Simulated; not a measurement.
## Geometry relaxation of Gd5N (part 3 of 4)

The same run, continued: Gd5N (slab, 6 atoms in the cell); DFT PBE+U, scalar-relativistic, plane waves, PAW, Ueff = 6 eV on Gd f, spin-polarised; cutoff 420 eV, 9×9×1 k-mesh, Gaussian smearing of 0.1 eV, collinear spins. The input holds or restrains some coordinates. It belongs to a series of runs on one base structure; here: N put at a top Gd site.

Geometry of the input (Å; fractional positions):
```
3.6516  0.0000  0.0000
-1.8258  3.1624  0.0000
0.0000  0.0000  30.7057
Gd 0.3333  0.6667  0.2768
Gd 0.6667  0.3333  0.3721
Gd 0.3333  0.6667  0.4681
Gd 0.6667  0.3333  0.5641
Gd 0.3333  0.6667  0.6556
N  0.3333  0.6667  0.7429
```

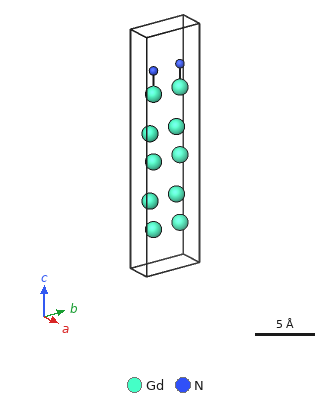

Figure 1. The geometry at step 4 of the log (ball-and-stick view of the 1 × 2 repeat of the cell, with the vacuum cut short, seen slightly off an axis).

What the program printed, continued:
```
SCF iter   1: F=—  HF=-47038.412003 eV  |F-HF|=—  |Δ(HF+E_count)|=         —  Δρ=4.41e-2 (↑3.13e-2 ↓4.41e-2)  dr2=1.79e1  dr2_m=4.38e0  M=40.108 μB ∫|m|=40.216 μB  β_m=1.20  ethr=3.10e-3  p=-0.194 e·Å  D=-9.88e-2 V/Å  ΔV_dip=3.03 eV  dr2_dipole=1.18e1  V_vac-E_F(+/−)=6.70/3.66 eV  ⟨swp⟩=4.5  Hψ=5742  notcnv=0  defer=95
efield: sawtooth ramp at fractional position 0.9898 (handed on by an earlier solve), width 0.0400; the density the first Hamiltonian is built on has a dipole p = -0.194 e·Å; the dipole correction subtracts the counter field D = -9.88e-2 V/Å, which shifts the + side's vacuum level by +3.03 eV against the − side's; the planar-averaged density in the ramp window peaks in size at 1.8e-6 e/Å³
preconditioner: auto → none  [metal: Δε(μ)=0.035 eV  Ē_g=14.455 eV  σ=0.100 eV  W_gap=0.19  n_scr=74 (ndim 8)  ℏωp=18.2 eV  f_vac=0.438  D(μ)=7.80/eV (n_scr^D=24)]
SCF iter   2: F=—  HF=-47343.436177 eV  |F-HF|=—  |Δ(HF+E_count)|=    3.05e2  Δρ=3.62e-1 (↑3.62e-1 ↓3.39e-1)  dr2=1.83e4  dr2_m=1.80e2  M=21.139 μB ∫|m|=21.447 μB  β_m=1.20  ethr=3.10e-3  p=-2.236 e·Å  D=-1.14e0 V/Å  ΔV_dip=35.04 eV  dr2_dipole=1.51e4  V_vac-E_F(+/−)=32.26/-2.78 eV  ⟨swp⟩=23.5  Hψ=22508  notcnv=0  defer=351  κ⁻¹=1.0e0(r=1)
SCF iter   3: F=—  HF=-47076.190777 eV  |F-HF|=—  |Δ(HF+E_count)|=    2.67e2  Δρ=7.32e-2 (↑7.32e-2 ↓4.39e-2)  dr2=1.12e3  dr2_m=1.54e0  M=37.315 μB ∫|m|=37.367 μB  β_m=1.20  ethr=3.10e-3  p=-0.515 e·Å  D=-2.63e-1 V/Å  ΔV_dip=8.08 eV  dr2_dipole=4.85e1  V_vac-E_F(+/−)=14.92/6.84 eV  ⟨swp⟩=14.0  Hψ=17940  notcnv=0  defer=364  κ⁻¹=1.0e-2(r=2)
SCF iter   4: F=—  HF=-47040.903535 eV  |F-HF|=—  |Δ(HF+E_count)|=    3.53e1  Δρ=1.89e-2 (↑1.48e-2 ↓1.89e-2)  dr2=3.21e1  dr2_m=3.53e-1  M=40.721 μB ∫|m|=40.733 μB  β_m=1.20  ethr=3.10e-3  p=-0.326 e·Å  D=-1.66e-1 V/Å  ΔV_dip=5.11 eV  dr2_dipole=6.43e0  V_vac-E_F(+/−)=8.46/3.35 eV  ⟨swp⟩=11.2  Hψ=12170  notcnv=0  defer=263  κ⁻¹=2.3e-4(r=3)
SCF iter   5: F=—  HF=-47040.521567 eV  |F-HF|=—  |Δ(HF+E_count)|=   3.82e-1  Δρ=1.16e-2 (↑1.16e-2 ↓1.01e-2)  dr2=2.00e1  dr2_m=5.10e-2  M=39.835 μB ∫|m|=39.862 μB  β_m=1.20  ethr=3.10e-3  p=-0.198 e·Å  D=-1.01e-1 V/Å  ΔV_dip=3.10 eV  dr2_dipole=1.60e-1  V_vac-E_F(+/−)=7.40/4.29 eV  ⟨swp⟩=8.0  Hψ=7625  notcnv=0  defer=260  κ⁻¹=3.7e-5(r=4)
SCF iter   6: F=—  HF=-47040.084700 eV  |F-HF|=—  |Δ(HF+E_count)|=   4.37e-1  Δρ=8.72e-3 (↑7.44e-3 ↓8.72e-3)  dr2=1.98e1  dr2_m=1.85e-2  M=40.147 μB ∫|m|=40.169 μB  β_m=1.20  ethr=3.10e-3  p=-0.239 e·Å  D=-1.22e-1 V/Å  ΔV_dip=3.75 eV  dr2_dipole=1.32e1  V_vac-E_F(+/−)=7.33/3.58 eV  ⟨swp⟩=6.2  Hψ=4736  notcnv=0  defer=249  κ⁻¹=1.5e-5(r=5)
SCF iter   7: F=—  HF=-47039.840114 eV  |F-HF|=—  |Δ(HF+E_count)|=   2.45e-1  Δρ=1.02e-2 (↑3.98e-3 ↓1.02e-2)  dr2=2.38e0  dr2_m=1.39e-1  M=40.867 μB ∫|m|=40.871 μB  β_m=1.20  ethr=3.10e-3  p=-0.262 e·Å  D=-1.33e-1 V/Å  ΔV_dip=4.10 eV  dr2_dipole=8.27e-1  V_vac-E_F(+/−)=7.89/3.79 eV  ⟨swp⟩=4.6  Hψ=4238  notcnv=0  defer=212  κ⁻¹=1.9e-6(r=6)
SCF iter   8: F=—  HF=-47039.871581 eV  |F-HF|=—  |Δ(HF+E_count)|=   3.15e-2  Δρ=8.06e-3 (↑2.58e-3 ↓8.06e-3)  dr2=2.05e0  dr2_m=7.39e-2  M=41.025 μB ∫|m|=41.032 μB  β_m=1.20  ethr=2.51e-3  p=-0.252 e·Å  D=-1.29e-1 V/Å  ΔV_dip=3.95 eV  dr2_dipole=1.19e0  V_vac-E_F(+/−)=7.68/3.73 eV  ⟨swp⟩=2.4  Hψ=2520  notcnv=0  defer=208  κ⁻¹=3.2e-7(r=7)
SCF iter   9: F=—  HF=-47039.867168 eV  |F-HF|=—  |Δ(HF+E_count)|=   4.41e-3  Δρ=2.81e-3 (↑1.16e-3 ↓2.81e-3)  dr2=2.22e-1  dr2_m=4.84e-3  M=40.947 μB ∫|m|=40.967 μB  β_m=1.20  ethr=2.16e-3  p=-0.234 e·Å  D=-1.19e-1 V/Å  ΔV_dip=3.67 eV  dr2_dipole=3.86e-3  V_vac-E_F(+/−)=7.36/3.69 eV  ⟨swp⟩=2.3  Hψ=2586  notcnv=0  defer=207  κ⁻¹=3.1e-7(r=8)
SCF iter  10: F=—  HF=-47039.863027 eV  |F-HF|=—  |Δ(HF+E_count)|=   4.14e-3  Δρ=2.57e-3 (↑1.10e-3 ↓2.57e-3)  dr2=2.05e-1  dr2_m=5.10e-3  M=41.059 μB ∫|m|=41.083 μB  β_m=1.20  ethr=2.34e-4  p=-0.232 e·Å  D=-1.19e-1 V/Å  ΔV_dip=3.64 eV  dr2_dipole=1.71e-1  V_vac-E_F(+/−)=7.26/3.62 eV  ⟨swp⟩=2.5  Hψ=2879  notcnv=0  defer=211  κ⁻¹=2.3e-7(r=8)
SCF iter  11: F=—  HF=-47039.862052 eV  |F-HF|=—  |Δ(HF+E_count)|=   9.75e-4  Δρ=1.91e-3 (↑8.33e-4 ↓1.91e-3)  dr2=5.50e-2  dr2_m=2.87e-3  M=41.017 μB ∫|m|=41.042 μB  β_m=1.20  ethr=2.16e-4  p=-0.229 e·Å  D=-1.17e-1 V/Å  ΔV_dip=3.59 eV  dr2_dipole=1.88e-2  V_vac-E_F(+/−)=7.24/3.65 eV  ⟨swp⟩=1.4  Hψ=1946  notcnv=0  defer=211  κ⁻¹=1.1e-6(r=8)
SCF iter  12: F=—  HF=-47039.863693 eV  |F-HF|=—  |Δ(HF+E_count)|=   1.64e-3  Δρ=1.53e-3 (↑5.70e-4 ↓1.53e-3)  dr2=1.61e-1  dr2_m=1.61e-3  M=41.122 μB ∫|m|=41.151 μB  β_m=1.20  ethr=5.79e-5  p=-0.228 e·Å  D=-1.16e-1 V/Å  ΔV_dip=3.57 eV  dr2_dipole=1.43e-1  V_vac-E_F(+/−)=7.14/3.56 eV  ⟨swp⟩=2.4  Hψ=2975  notcnv=0  defer=210  κ⁻¹=1.2e-5(r=8)
SCF iter  13: F=—  HF=-47039.863399 eV  |F-HF|=—  |Δ(HF+E_count)|=   2.94e-4  Δρ=7.48e-4 (↑2.80e-4 ↓7.48e-4)  dr2=2.31e-2  dr2_m=2.82e-4  M=41.084 μB ∫|m|=41.113 μB  β_m=1.20  ethr=5.79e-5  p=-0.226 e·Å  D=-1.15e-1 V/Å  ΔV_dip=3.54 eV  dr2_dipole=1.37e-2  V_vac-E_F(+/−)=7.10/3.56 eV  ⟨swp⟩=1.1  Hψ=1896  notcnv=0  defer=210  κ⁻¹=7.8e-6(r=8)
SCF iter  14: F=—  HF=-47039.863707 eV  |F-HF|=—  |Δ(HF+E_count)|=   3.08e-4  Δρ=6.31e-4 (↑2.41e-4 ↓6.31e-4)  dr2=3.03e-2  dr2_m=4.79e-4  M=41.048 μB ∫|m|=41.079 μB  β_m=1.20  ethr=2.44e-5  p=-0.223 e·Å  D=-1.14e-1 V/Å  ΔV_dip=3.50 eV  dr2_dipole=9.64e-3  V_vac-E_F(+/−)=7.05/3.55 eV  ⟨swp⟩=1.4  Hψ=1837  notcnv=0  defer=210  κ⁻¹=1.5e-5(r=8)
SCF iter  15: F=—  HF=-47039.863500 eV  |F-HF|=—  |Δ(HF+E_count)|=   2.07e-4  Δρ=1.72e-4 (↑1.10e-4 ↓1.72e-4)  dr2=1.03e-3  dr2_m=3.39e-5  M=41.058 μB ∫|m|=41.086 μB  β_m=1.20  ethr=2.44e-5  p=-0.225 e·Å  D=-1.15e-1 V/Å  ΔV_dip=3.52 eV  dr2_dipole=4.47e-4  V_vac-E_F(+/−)=7.07/3.55 eV  ⟨swp⟩=1.2  Hψ=2047  notcnv=0  defer=210  κ⁻¹=8.6e-5(r=8)
SCF iter  16: F=—  HF=-47039.863570 eV  |F-HF|=—  |Δ(HF+E_count)|=   7.08e-5  Δρ=3.11e-4 (↑6.81e-5 ↓3.11e-4)  dr2=5.32e-3  dr2_m=7.48e-5  M=41.047 μB ∫|m|=41.076 μB  β_m=1.20  ethr=1.09e-6  p=-0.225 e·Å  D=-1.15e-1 V/Å  ΔV_dip=3.53 eV  dr2_dipole=4.07e-3  V_vac-E_F(+/−)=7.07/3.55 eV  ⟨swp⟩=2.0  Hψ=2359  notcnv=0  defer=210  κ⁻¹=1.9e-5(r=8)
SCF iter  17: F=—  HF=-47039.863534 eV  |F-HF|=—  |Δ(HF+E_count)|=   3.66e-5  Δρ=9.17e-5 (↑5.22e-5 ↓9.17e-5)  dr2=2.65e-4  dr2_m=4.47e-6  M=41.055 μB ∫|m|=41.083 μB  β_m=1.20  ethr=1.09e-6  p=-0.226 e·Å  D=-1.15e-1 V/Å  ΔV_dip=3.53 eV  dr2_dipole=1.71e-4  V_vac-E_F(+/−)=7.08/3.55 eV  ⟨swp⟩=1.2  Hψ=1864  notcnv=0  defer=210  κ⁻¹=1.3e-5(r=8)
SCF iter  18: F=-47039.863548 eV  HF=-47039.863561 eV  |F-HF|=1.29e-5  |Δ(HF+E_count)|=   2.73e-5  Δρ=4.02e-5 (↑2.81e-5 ↓4.02e-5)  dr2=3.34e-5  dr2_m=6.97e-7  M=41.058 μB ∫|m|=41.086 μB  ethr=1.05e-7  p=-0.226 e·Å  D=-1.15e-1 V/Å  ΔV_dip=3.54 eV  dr2_dipole=4.55e-6  V_vac-E_F(+/−)=7.09/3.54 eV  ⟨swp⟩=30.5  Hψ=25604  notcnv=0
SCF 2 converged in 18 iterations: F = -47039.863548 eV  dr2 = 3.34e-5
[... from here on the iterations of each SCF are left out, up to the last one ...]
relax step   2: F+E_penalty+E_count = -47039.86354812 eV  Δ(F+E_penalty+E_count) = -5.786e-1 eV  max|allowed force component| = 1.500e0 eV/Å  Δτ_max = 0.1949 Å  (18 SCF iters, dr2 threshold 1.00e-4 eV, accepted)
[... from here on the SCF iterations and repeated set-up lines of each step are left out, up to the last step ...]
SCF 3 converged in 25 iterations: F = -47040.060518 eV  dr2 = 1.72e-5
relax step   3: F+E_penalty+E_count = -47040.06051801 eV  Δ(F+E_penalty+E_count) = -1.970e-1 eV  max|allowed force component| = 9.182e-1 eV/Å  Δτ_max = 0.1944 Å  (25 SCF iters, dr2 threshold 1.00e-4 eV, accepted)
SCF 4 converged in 18 iterations: F = -47040.106978 eV  dr2 = 3.94e-5
relax step   4: F+E_penalty+E_count = -47040.10697801 eV  Δ(F+E_penalty+E_count) = -4.646e-2 eV  max|allowed force component| = 4.417e-2 eV/Å  Δτ_max = 0.1900 Å  (18 SCF iters, dr2 threshold 1.00e-4 eV, accepted)
SCF 5 converged in 11 iterations: F = -47040.107024 eV  dr2 = 2.37e-8
relax step   5: F+E_penalty+E_count = -47040.10702419 eV  Δ(F+E_penalty+E_count) = -4.618e-5 eV  max|allowed force component| = 4.372e-2 eV/Å  Δτ_max = 0.0000 Å  (11 SCF iters, accepted)
SCF iter   1: F=—  HF=-47040.077350 eV  |F-HF|=—  |Δ(HF+E_count)|=         —  Δρ=5.70e-3 (↑4.59e-3 ↓5.70e-3)  dr2=1.26e-1  dr2_m=8.56e-2  M=40.362 μB ∫|m|=40.367 μB  β_m=1.20  ethr=4.16e-4  p=-0.256 e·Å  D=-1.31e-1 V/Å  ΔV_dip=4.02 eV  dr2_dipole=6.62e-2  V_vac-E_F(+/−)=7.54/3.52 eV  ⟨swp⟩=2.4  Hψ=3502  notcnv=0  defer=188
efield: sawtooth ramp at fractional position 0.9898 (handed on by an earlier solve), width 0.0400; the density the first Hamiltonian is built on has a dipole p = -0.256 e·Å; the dipole correction subtracts the counter field D = -1.31e-1 V/Å, which shifts the + side's vacuum level by +4.02 eV against the − side's; the planar-averaged density in the ramp window peaks in size at 1.6e-6 e/Å³
preconditioner: auto → none  [metal: Δε(μ)=0.020 eV  Ē_g=14.403 eV  σ=0.100 eV  W_gap=0.11  n_scr=74 (ndim 8)  ℏωp=18.2 eV  f_vac=0.447  D(μ)=10.71/eV (n_scr^D=100)]
SCF iter   2: F=—  HF=-47043.413938 eV  |F-HF|=—  |Δ(HF+E_count)|=    3.34e0  Δρ=3.33e-2 (↑1.34e-2 ↓3.33e-2)  dr2=3.41e2  dr2_m=7.88e-1  M=38.040 μB ∫|m|=38.161 μB  β_m=1.20  ethr=1.32e-4  p=-0.104 e·Å  D=-5.29e-2 V/Å  ΔV_dip=1.62 eV  dr2_dipole=2.63e2  V_vac-E_F(+/−)=6.33/4.71 eV  ⟨swp⟩=3.0  Hψ=4421  notcnv=0  defer=193  κ⁻¹=1.0e0(r=1)
SCF iter   3: F=—  HF=-47040.128357 eV  |F-HF|=—  |Δ(HF+E_count)|=    3.29e0  Δρ=3.11e-3 (↑1.73e-3 ↓3.11e-3)  dr2=5.96e-1  dr2_m=6.76e-3  M=40.579 μB ∫|m|=40.582 μB  β_m=1.20  ethr=1.32e-4  p=-0.267 e·Å  D=-1.36e-1 V/Å  ΔV_dip=4.18 eV  dr2_dipole=2.26e-1  V_vac-E_F(+/−)=7.64/3.45 eV  ⟨swp⟩=3.1  Hψ=4004  notcnv=0  defer=217  κ⁻¹=3.5e-4(r=2)
SCF iter   4: F=—  HF=-47040.118569 eV  |F-HF|=—  |Δ(HF+E_count)|=   9.79e-3  Δρ=1.68e-3 (↑1.32e-3 ↓1.68e-3)  dr2=3.06e-1  dr2_m=2.32e-3  M=40.215 μB ∫|m|=40.222 μB  β_m=1.20  ethr=1.32e-4  p=-0.246 e·Å  D=-1.25e-1 V/Å  ΔV_dip=3.85 eV  dr2_dipole=4.99e-2  V_vac-E_F(+/−)=7.47/3.62 eV  ⟨swp⟩=1.8  Hψ=2567  notcnv=0  defer=200  κ⁻¹=3.6e-5(r=3)
SCF iter   5: F=—  HF=-47040.120166 eV  |F-HF|=—  |Δ(HF+E_count)|=   1.60e-3  Δρ=2.21e-3 (↑1.22e-3 ↓2.21e-3)  dr2=8.24e-1  dr2_m=3.40e-3  M=40.341 μB ∫|m|=40.348 μB  β_m=1.20  ethr=1.32e-4  p=-0.257 e·Å  D=-1.31e-1 V/Å  ΔV_dip=4.02 eV  dr2_dipole=4.70e-2  V_vac-E_F(+/−)=7.46/3.44 eV  ⟨swp⟩=2.0  Hψ=2361  notcnv=0  defer=200  κ⁻¹=3.2e-5(r=4)
SCF iter   6: F=—  HF=-47040.107654 eV  |F-HF|=—  |Δ(HF+E_count)|=   1.25e-2  Δρ=2.74e-4 (↑2.43e-4 ↓2.74e-4)  dr2=1.01e-2  dr2_m=2.50e-5  M=40.367 μB ∫|m|=40.372 μB  β_m=1.20  ethr=1.32e-4  p=-0.256 e·Å  D=-1.31e-1 V/Å  ΔV_dip=4.01 eV  dr2_dipole=1.21e-4  V_vac-E_F(+/−)=7.53/3.52 eV  ⟨swp⟩=1.5  Hψ=1818  notcnv=0  defer=200  κ⁻¹=2.8e-6(r=5)
SCF iter   7: F=—  HF=-47040.107313 eV  |F-HF|=—  |Δ(HF+E_count)|=   3.42e-4  Δρ=1.84e-4 (↑1.84e-4 ↓1.83e-4)  dr2=3.13e-3  dr2_m=1.18e-5  M=40.363 μB ∫|m|=40.368 μB  β_m=1.20  ethr=1.07e-5  p=-0.255 e·Å  D=-1.30e-1 V/Å  ΔV_dip=4.00 eV  dr2_dipole=2.05e-3  V_vac-E_F(+/−)=7.53/3.53 eV  ⟨swp⟩=1.5  Hψ=1915  notcnv=0  defer=200  κ⁻¹=1.5e-7(r=6)
SCF iter   8: F=—  HF=-47040.107279 eV  |F-HF|=—  |Δ(HF+E_count)|=   3.39e-5  Δρ=1.09e-4 (↑1.05e-4 ↓1.09e-4)  dr2=4.50e-4  dr2_m=1.20e-6  M=40.373 μB ∫|m|=40.378 μB  β_m=1.20  ethr=3.30e-6  p=-0.255 e·Å  D=-1.30e-1 V/Å  ΔV_dip=4.00 eV  dr2_dipole=2.46e-4  V_vac-E_F(+/−)=7.53/3.53 eV  ⟨swp⟩=1.5  Hψ=1849  notcnv=0  defer=200  κ⁻¹=9.7e-8(r=7)
SCF iter   9: F=—  HF=-47040.107263 eV  |F-HF|=—  |Δ(HF+E_count)|=   1.56e-5  Δρ=6.41e-5 (↑6.41e-5 ↓6.30e-5)  dr2=1.62e-4  dr2_m=5.68e-7  M=40.377 μB ∫|m|=40.381 μB  β_m=1.20  ethr=4.74e-7  p=-0.255 e·Å  D=-1.30e-1 V/Å  ΔV_dip=4.00 eV  dr2_dipole=1.17e-4  V_vac-E_F(+/−)=7.53/3.53 eV  ⟨swp⟩=2.0  Hψ=2432  notcnv=0  defer=200  κ⁻¹=2.1e-8(r=8)
SCF iter  10: F=—  HF=-47040.107267 eV  |F-HF|=—  |Δ(HF+E_count)|=   3.85e-6  Δρ=3.18e-5 (↑3.18e-5 ↓2.82e-5)  dr2=6.86e-5  dr2_m=1.91e-7  M=40.377 μB ∫|m|=40.382 μB  β_m=1.20  ethr=1.71e-7  p=-0.255 e·Å  D=-1.30e-1 V/Å  ΔV_dip=4.00 eV  dr2_dipole=5.22e-5  V_vac-E_F(+/−)=7.53/3.53 eV  ⟨swp⟩=1.4  Hψ=1841  notcnv=0  defer=200  κ⁻¹=6.0e-9(r=8)
SCF iter  11: F=—  HF=-47040.107533 eV  |F-HF|=—  |Δ(HF+E_count)|=   2.66e-4  Δρ=1.79e-5 (↑1.46e-5 ↓1.79e-5)  dr2=3.30e-5  dr2_m=2.66e-7  M=40.381 μB ∫|m|=40.386 μB  β_m=1.20  ethr=7.22e-8  p=-0.255 e·Å  D=-1.30e-1 V/Å  ΔV_dip=4.00 eV  dr2_dipole=2.95e-5  V_vac-E_F(+/−)=7.53/3.53 eV  ⟨swp⟩=1.5  Hψ=2031  notcnv=0  defer=201  κ⁻¹=7.7e-7(r=8)
SCF iter  12: F=—  HF=-47040.107534 eV  |F-HF|=—  |Δ(HF+E_count)|=   1.04e-6  Δρ=1.38e-5 (↑8.74e-6 ↓1.38e-5)  dr2=4.03e-6  dr2_m=1.35e-7  M=40.382 μB ∫|m|=40.386 μB  β_m=1.20  ethr=3.48e-8  p=-0.255 e·Å  D=-1.30e-1 V/Å  ΔV_dip=4.00 eV  dr2_dipole=3.01e-6  V_vac-E_F(+/−)=7.53/3.53 eV  ⟨swp⟩=1.2  Hψ=1803  notcnv=0  defer=201  κ⁻¹=1.6e-7(r=8)
SCF iter  13: F=—  HF=-47040.107535 eV  |F-HF|=—  |Δ(HF+E_count)|=   6.16e-7  Δρ=8.30e-6 (↑5.79e-6 ↓8.30e-6)  dr2=1.25e-6  dr2_m=4.11e-8  M=40.382 μB ∫|m|=40.387 μB  β_m=1.20  ethr=4.24e-9  p=-0.255 e·Å  D=-1.30e-1 V/Å  ΔV_dip=4.00 eV  dr2_dipole=1.95e-7  V_vac-E_F(+/−)=7.53/3.53 eV  ⟨swp⟩=2.0  Hψ=2584  notcnv=0  defer=201  κ⁻¹=1.7e-7(r=8)
SCF iter  14: F=—  HF=-47040.107535 eV  |F-HF|=—  |Δ(HF+E_count)|=   3.04e-7  Δρ=2.76e-6 (↑2.76e-6 ↓2.26e-6)  dr2=1.03e-7  dr2_m=7.40e-9  M=40.383 μB ∫|m|=40.388 μB  β_m=1.20  ethr=1.32e-9  p=-0.255 e·Å  D=-1.30e-1 V/Å  ΔV_dip=4.00 eV  dr2_dipole=9.89e-9  V_vac-E_F(+/−)=7.53/3.53 eV  ⟨swp⟩=2.0  Hψ=2632  notcnv=0  defer=201  κ⁻¹=5.6e-6(r=8)
SCF iter  15: F=—  HF=-47040.107535 eV  |F-HF|=—  |Δ(HF+E_count)|=   6.18e-8  Δρ=1.40e-6 (↑1.21e-6 ↓1.40e-6)  dr2=1.25e-7  dr2_m=5.08e-10  M=40.383 μB ∫|m|=40.388 μB  β_m=1.20  ethr=1.05e-10  p=-0.255 e·Å  D=-1.30e-1 V/Å  ΔV_dip=4.00 eV  dr2_dipole=2.35e-8  V_vac-E_F(+/−)=7.53/3.53 eV  ⟨swp⟩=18.7  Hψ=15069  notcnv=0  κ⁻¹=2.4e-6(r=8)
SCF iter  16: F=—  HF=-47040.107535 eV  |F-HF|=—  |Δ(HF+E_count)|=   2.27e-8  Δρ=1.24e-6 (↑1.24e-6 ↓7.94e-7)  dr2=1.05e-7  dr2_m=5.35e-10  M=40.383 μB ∫|m|=40.388 μB  β_m=1.20  ethr=1.09e-10  p=-0.255 e·Å  D=-1.30e-1 V/Å  ΔV_dip=4.00 eV  dr2_dipole=4.31e-8  V_vac-E_F(+/−)=7.53/3.53 eV  ⟨swp⟩=1.2  Hψ=1808  notcnv=0  κ⁻¹=1.3e-5(r=8)
SCF iter  17: F=-47040.107535 eV  HF=-47040.107535 eV  |F-HF|=2.48e-8  |Δ(HF+E_count)|=   5.30e-9  Δρ=7.96e-7 (↑7.96e-7 ↓6.82e-7)  dr2=2.13e-8  dr2_m=1.81e-10  M=40.383 μB ∫|m|=40.388 μB  ethr=1.05e-10  p=-0.255 e·Å  D=-1.30e-1 V/Å  ΔV_dip=4.00 eV  dr2_dipole=1.01e-8  V_vac-E_F(+/−)=7.53/3.53 eV  ⟨swp⟩=8.9  Hψ=10074  notcnv=0
SCF 6 converged in 17 iterations: F = -47040.107535 eV  dr2 = 2.13e-8
```

Timing: the PBE+U relaxation behind this (6 atoms in its input) needed 4.7 min (wall time) on 4 threads of Arm Neoverse V2, with a peak memory of 1.4 GiB. The command was `dft run input.yaml --threads 4 --pin off --max-ram 10240MiB --backend cpu --events-out ev --progress --plain --runs-dir out`. The host was shared, so the time is rough. The program was a development build.
